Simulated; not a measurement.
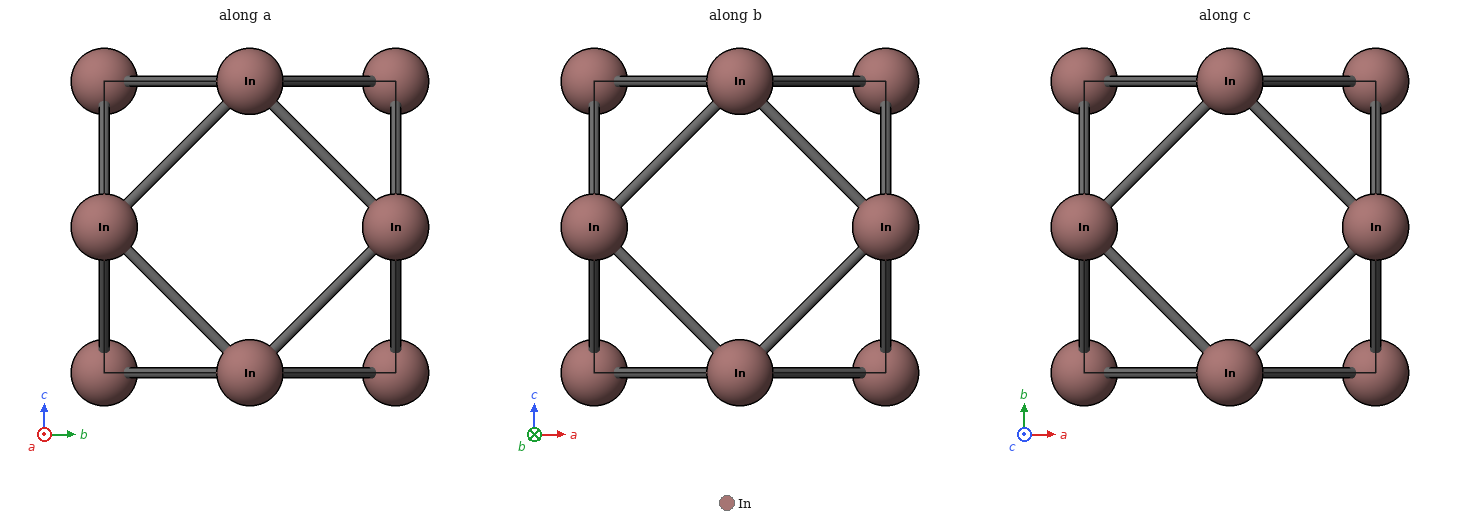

Ball-and-stick representation of a periodic structure, projected along the a axis, along the b axis and along the c axis. Atoms at the boundary of the conventional unit cell (the box) are drawn once for each face, edge or corner they touch.

Lattice parameters: a = 4.3142 Å, b = 4.3142 Å, c = 4.3142 Å, α = 90.000°, β = 90.000°, γ = 90.000°.

**Convert the drawing into a CIF in P1 with every atom of the cell.**

```cif
data_structure
_symmetry_space_group_name_H-M 'P 1'
_symmetry_Int_Tables_number 1
_cell_length_a 4.3142
_cell_length_b 4.3142
_cell_length_c 4.3142
_cell_angle_alpha 90.000
_cell_angle_beta 90.000
_cell_angle_gamma 90.000
_cell_volume 80.29
loop_
_atom_site_label
_atom_site_type_symbol
_atom_site_fract_x
_atom_site_fract_y
_atom_site_fract_z
_atom_site_occupancy
In1 In 0.5000 0.0000 0.0000 1
In2 In 0.0000 0.5000 0.0000 1
In3 In 0.0000 0.0000 0.5000 1
```

Starting structure: a random cell made by a generator, so it need not be a real form of the element. The cell was then strained or its atoms displaced on purpose. It was run through an electronic-structure code as a DFT input.

At this level of theory the run's own cell isn't at rest (compressed, at 5 GPa), so its distances can differ from those at equilibrium, the more so the softer the solid.

The PBE single point behind this (3 atoms in its input) took 15 s (wall time) on one thread of Intel Xeon at 2.5 GHz (Skylake/Cascade Lake), with a peak memory of 0.4 GiB. Launch command: `dft run input.yaml --threads 1 --pin off --max-ram 2560MiB --backend cpu --events-out ev --progress --plain --runs-dir out`. The host was shared with other jobs. The program was a development build.
